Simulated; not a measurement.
## B₄₈N₄₇ (charge +1): single-point calculation (part 2 of 2)

Continued. System: B₄₈N₄₇ (defect cell, 95 atoms in the cell, total charge +1). Method: DFT, HSE06, PAW, plane waves; cutoff 420 eV, 1×1×1 k-mesh, Fermi–Dirac smearing of 0.01 eV.

### Output, continued
```
  k-point 0: bands = ["-11.5668", "-10.8708", "-10.7842", "-10.6058", "-10.0931", "-9.9483", "-9.8577", "-9.4935", "-9.3085", "-9.2001", ... 74 levels left out ..., "2.5452", "2.5995", "2.6123", "2.6382", "2.7046", "2.8136", "2.8795", "2.9383", "2.9942", "3.1187", "3.2094", "3.2995", "3.4659", "3.6683", "3.7678", "3.8739", "3.9639", "4.1420", "4.2034", "4.2851", "4.3621", "4.4578", "4.5411", "4.5920", "4.6358", "4.6736", "4.6998", "4.7444", "4.8007",
      "4.8742", "4.9079", "5.0000", "5.0443", "5.0667", "5.1400", "5.1856", "5.2010", "5.2809", "5.4125", "5.4385", "5.4837", "5.5908", "5.7361", "5.7991", "5.8479", "5.8997", "5.9195", "5.9556", "5.9770", "6.0105", "6.0472", "6.0687", "6.0986", "6.1346", "6.2156", "6.2377", "6.2698", "6.3122", "6.3541", "6.4524", "6.5431", "6.5840", "6.7240", "6.7857", "6.9075", "6.9338", "6.9782", "6.9969", "7.0304",
      "7.0863", "7.1403", "7.1532", "7.1821", "7.2174", "7.2329", "7.2589", "7.3333", "7.3593", "7.3813", "7.4322", "7.4430", "7.4747", "7.4941", "7.5700", "7.6496", "7.6851", "7.7467", "7.8024", "7.9312", "8.0622", "8.0793", "8.1278", "8.1868", "8.2554", "8.4784", "8.6316", "8.7052", "8.8843", "8.9788", "9.0250", "9.1283", "9.1743", "9.5856", "9.9122", "10.4759", "15.7104", "15.9768", "16.1039", "18.0418",
      "18.0934", "18.5715", "18.8232", "18.9169", "19.0414", "19.2319", "19.2748", "19.3277", "19.4033", "19.4301", "19.4761", "19.5381", "19.5879", "19.6688", "19.7270", "19.7728", "19.8379", "19.8818", "19.9465", "19.9877", "20.0082", "20.1017", "20.2044", "20.2416", "20.3228", "20.3867", "20.4602", "20.5713", "20.6344", "20.7146", "20.9169", "20.9969", "21.0519", "21.1171", "21.1357", "21.2112", "21.2726", "21.3611", "21.4426", "21.4796",
      "21.5372", "21.6258", "21.6911", "21.7645", "21.8771", "21.9567", "22.0485", "22.1049", "22.1939", "22.4059", "22.4508", "22.4650", "22.5146", "22.5530", "22.5879", "22.6260", "22.6969", "22.7557", "22.7880", "22.8193", "22.8525", "22.9056", "22.9067", "22.9414", "22.9795", "23.0337", "23.0460", "23.0884", "23.1664", "23.1963", "23.2771", "23.3164", "23.3504", "23.4026", "23.4287", "23.5050", "23.5347", "23.5962", "23.6348", "23.6660",
      "23.7599", "23.8182", "23.8964", "23.9580", "24.0100", "24.0685", "24.0912", "24.1277", "24.1537", "24.2099", "24.2737"]
--- Löwdin populations: 95 sites ---
  site symbol       q [e]
     0      B      2.6457
     1      B      2.6447
     2      B      2.6455
     3      B      2.6409
     4      B      2.6459
     5      B      2.6444
     6      B      2.6452
     7      B      2.6381
     8      B      2.6455
     9      B      2.6419
    10      B      2.6402
    11      B      2.6919
    12      B      2.6401
    13      B      2.6941
    14      B      2.6452
    15      B      2.6392
    16      B      2.6460
    17      B      2.6437
    18      B      2.6403
    19      B      2.6965
    20      B      2.6457
    21      B      2.6430
    22      B      2.6452
    23      B      2.6407
    24      B      2.6461
    25      B      2.6449
    26      B      2.6460
    27      B      2.6450
    28      B      2.6467
    29      B      2.6457
    30      B      2.6429
    31      B      2.6428
    32      B      2.6430
    33      B      2.6421
    34      B      2.6473
    35      B      2.6459
    36      B      2.6460
    37      B      2.6448
    38      B      2.6429
    39      B      2.6426
    40      B      2.6679
    41      B      2.6363
    42      B      2.6432
    43      B      2.6428
    44      B      2.6425
    45      B      2.6428
    46      B      2.6432
    47      B      2.6430
    48      N      5.3096
    49      N      5.3096
    50      N      5.3100
    51      N      5.3101
    52      N      5.3090
    53      N      5.3081
    54      N      5.3104
    55      N      5.3104
    56      N      5.3099
    57      N      5.3101
    58      N      5.3041
    59      N      5.3035
    60      N      5.3038
    61      N      5.3038
    62      N      5.3101
    63      N      5.3102
    64      N      5.3090
    65      N      5.3083
    66      N      5.3043
    67      N      5.3032
    68      N      5.3092
    69      N      5.3084
    70      N      5.3101
    71      N      5.3101
    72      N      5.3080
    73      N      5.3097
    74      N      5.3102
    75      N      5.3096
    76      N      5.3102
    77      N      5.3094
    78      N      5.3014
    79      N      5.3087
    80      N      5.2998
    81      N      5.3087
    82      N      5.3100
    83      N      5.3093
    84      N      5.3076
    85      N      5.3097
    86      N      5.3013
    87      N      5.3087
    88      N      5.3131
    89      N      5.3013
    90      N      5.3087
    91      N      5.2998
    92      N      5.3087
    93      N      5.3011
    94      N      5.3087
  spilling = 0.003902 (of n_electrons = 378.000000)
```

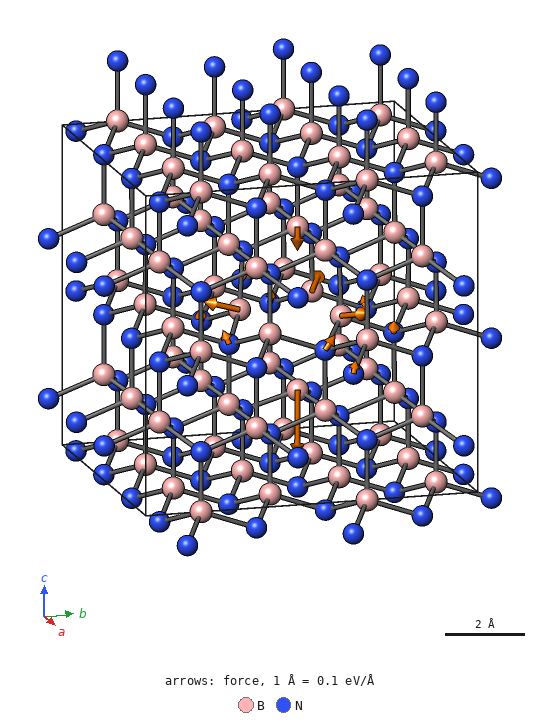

**Figure 1.** Forces on the atoms as orange arrows (ball-and-stick view of the cell of the calculation, seen slightly off an axis; bonded neighbours outside the cell are drawn too). The largest act on B41 (0.17 eV/Å); B12, B14, B20 (0.10 eV/Å); B42 (0.06 eV/Å). Atoms are counted from 1 in the order of the input and aren't labelled in the picture. 

This output came from the following input.

### The input
```yaml
crystal:
  lattice:
    - [7.622990, 0.000000, 0.000000]
    - [0.000000, 8.802271, 0.000000]
    - [0.000000, 0.000000, 8.406582]
  atoms:
    - { symbol: B, position: [0.000123, 0.166515, 0.000558] }
    - { symbol: B, position: [0.000143, 0.166631, 0.500908] }
    - { symbol: B, position: [0.333469, 0.166495, 0.000400] }
    - { symbol: B, position: [0.333532, 0.165650, 0.501089] }
    - { symbol: B, position: [0.166615, 0.416532, 0.000221] }
    - { symbol: B, position: [0.166555, 0.416481, 0.501223] }
    - { symbol: B, position: [0.000122, 0.666985, 0.000183] }
    - { symbol: B, position: [0.999707, 0.667787, 0.501309] }
    - { symbol: B, position: [0.666731, 0.166500, 0.000404] }
    - { symbol: B, position: [0.666474, 0.165834, 0.501121] }
    - { symbol: B, position: [0.500106, 0.416522, 0.998422] }
    - { symbol: B, position: [0.500115, 0.408066, 0.503500] }
    - { symbol: B, position: [0.333271, 0.666782, 0.998324] }
    - { symbol: B, position: [0.324972, 0.670942, 0.503307] }
    - { symbol: B, position: [0.166670, 0.916777, 0.000351] }
    - { symbol: B, position: [0.165957, 0.917004, 0.501061] }
    - { symbol: B, position: [0.833608, 0.416505, 0.000227] }
    - { symbol: B, position: [0.833813, 0.416332, 0.501073] }
    - { symbol: B, position: [0.666884, 0.666796, 0.998391] }
    - { symbol: B, position: [0.675042, 0.670769, 0.503351] }
    - { symbol: B, position: [0.500089, 0.916820, 0.000200] }
    - { symbol: B, position: [0.500068, 0.916724, 0.501140] }
    - { symbol: B, position: [0.833536, 0.916787, 0.000366] }
    - { symbol: B, position: [0.833989, 0.917284, 0.501187] }
    - { symbol: B, position: [0.166815, 0.083351, 0.250235] }
    - { symbol: B, position: [0.166548, 0.083415, 0.750794] }
    - { symbol: B, position: [0.000126, 0.332977, 0.250332] }
    - { symbol: B, position: [0.000041, 0.332815, 0.750786] }
    - { symbol: B, position: [0.500054, 0.083632, 0.250242] }
    - { symbol: B, position: [0.500013, 0.083719, 0.750850] }
    - { symbol: B, position: [0.332939, 0.333486, 0.249993] }
    - { symbol: B, position: [0.332390, 0.333100, 0.750396] }
    - { symbol: B, position: [0.166591, 0.582875, 0.249860] }
    - { symbol: B, position: [0.166147, 0.582555, 0.750331] }
    - { symbol: B, position: [0.000009, 0.833394, 0.250101] }
    - { symbol: B, position: [0.000000, 0.833462, 0.750873] }
    - { symbol: B, position: [0.833280, 0.083455, 0.250247] }
    - { symbol: B, position: [0.833491, 0.083460, 0.750822] }
    - { symbol: B, position: [0.667162, 0.333499, 0.249974] }
    - { symbol: B, position: [0.667686, 0.333096, 0.750412] }
    - { symbol: B, position: [0.500031, 0.583376, 0.238923] }
    - { symbol: B, position: [0.499991, 0.583298, 0.748724] }
    - { symbol: B, position: [0.333763, 0.833652, 0.249959] }
    - { symbol: B, position: [0.333644, 0.834216, 0.750380] }
    - { symbol: B, position: [0.833607, 0.582695, 0.249809] }
    - { symbol: B, position: [0.833863, 0.582475, 0.750407] }
    - { symbol: B, position: [0.666358, 0.833668, 0.249960] }
    - { symbol: B, position: [0.666373, 0.834226, 0.750393] }
    - { symbol: N, position: [0.000133, 0.166508, 0.187824] }
    - { symbol: N, position: [0.000078, 0.166558, 0.687761] }
    - { symbol: N, position: [0.333614, 0.167111, 0.187787] }
    - { symbol: N, position: [0.333378, 0.166808, 0.687599] }
    - { symbol: N, position: [0.166815, 0.416724, 0.187734] }
    - { symbol: N, position: [0.166607, 0.416552, 0.687652] }
    - { symbol: N, position: [0.000154, 0.666502, 0.187727] }
    - { symbol: N, position: [0.000004, 0.666520, 0.687402] }
    - { symbol: N, position: [0.666586, 0.167109, 0.187777] }
    - { symbol: N, position: [0.666742, 0.166833, 0.687628] }
    - { symbol: N, position: [0.500128, 0.417743, 0.188989] }
    - { symbol: N, position: [0.500082, 0.417027, 0.685509] }
    - { symbol: N, position: [0.334341, 0.666177, 0.188932] }
    - { symbol: N, position: [0.333721, 0.666498, 0.685420] }
    - { symbol: N, position: [0.167078, 0.916353, 0.187753] }
    - { symbol: N, position: [0.166787, 0.916599, 0.687560] }
    - { symbol: N, position: [0.833453, 0.416634, 0.187679] }
    - { symbol: N, position: [0.833579, 0.416528, 0.687667] }
    - { symbol: N, position: [0.665877, 0.666193, 0.188953] }
    - { symbol: N, position: [0.666418, 0.666439, 0.685435] }
    - { symbol: N, position: [0.500100, 0.916718, 0.187705] }
    - { symbol: N, position: [0.500063, 0.916910, 0.687657] }
    - { symbol: N, position: [0.833116, 0.916393, 0.187788] }
    - { symbol: N, position: [0.833289, 0.916633, 0.687598] }
    - { symbol: N, position: [0.167172, 0.083197, 0.437692] }
    - { symbol: N, position: [0.166795, 0.083301, 0.937736] }
    - { symbol: N, position: [0.000245, 0.333545, 0.437747] }
    - { symbol: N, position: [0.000052, 0.333324, 0.937673] }
    - { symbol: N, position: [0.500035, 0.083128, 0.437821] }
    - { symbol: N, position: [0.500026, 0.083309, 0.937671] }
    - { symbol: N, position: [0.334304, 0.335419, 0.437343] }
    - { symbol: N, position: [0.333542, 0.333513, 0.937412] }
    - { symbol: N, position: [0.168893, 0.583258, 0.437343] }
    - { symbol: N, position: [0.166875, 0.583382, 0.937320] }
    - { symbol: N, position: [0.999977, 0.833300, 0.437790] }
    - { symbol: N, position: [0.000024, 0.833338, 0.937660] }
    - { symbol: N, position: [0.832948, 0.083604, 0.437682] }
    - { symbol: N, position: [0.833274, 0.083315, 0.937746] }
    - { symbol: N, position: [0.665828, 0.335482, 0.437298] }
    - { symbol: N, position: [0.666542, 0.333510, 0.937423] }
    - { symbol: N, position: [0.500038, 0.583337, 0.935762] }
    - { symbol: N, position: [0.335051, 0.831500, 0.437341] }
    - { symbol: N, position: [0.333456, 0.833103, 0.937381] }
    - { symbol: N, position: [0.831433, 0.582594, 0.437182] }
    - { symbol: N, position: [0.833207, 0.583379, 0.937396] }
    - { symbol: N, position: [0.665124, 0.831582, 0.437338] }
    - { symbol: N, position: [0.666596, 0.833093, 0.937396] }
  symmetry: { detect: false }
kpoints:
  mp_grid: { grid: [1, 1, 1], shift: [0.25, 0.25, 0.25] }
hamiltonian:
  xc: hse06
total_charge: 1
scf:
  occupations: { method: fermi_dirac, width: 0.01 }
output:
  forces: true
  eigenvalues: true
  populations: true
  charged_corrections: { epsilon: 7 }
  eigenstates: { kpoints: [[0.25, 0.25, 0.25]], e_range: [-6.0, 6.0], localisation: true }
```

Command:
```bash
dft run in.yaml --threads 8 --pin off --max-ram 17100MiB --runs-dir r --events-out ev --progress --plain
```

### Key numbers

| quantity | value |
| --- | --- |
| outcome | converged |
| electrons treated | 378 |
| free energy | −25659.1272 eV |
| Fermi energy | 13.093 eV |
| largest force (length of the vector) | 0.174 eV/Å |
| hardware | 8 threads of Arm Neoverse-V1, 18 GiB of memory available, shared host |
| wall time | 2.7 min (CPU time 20 min) |
| peak memory | 3.3 GiB |

The k-point mesh may be coarse for a cell of this size, so the results may not be converged.
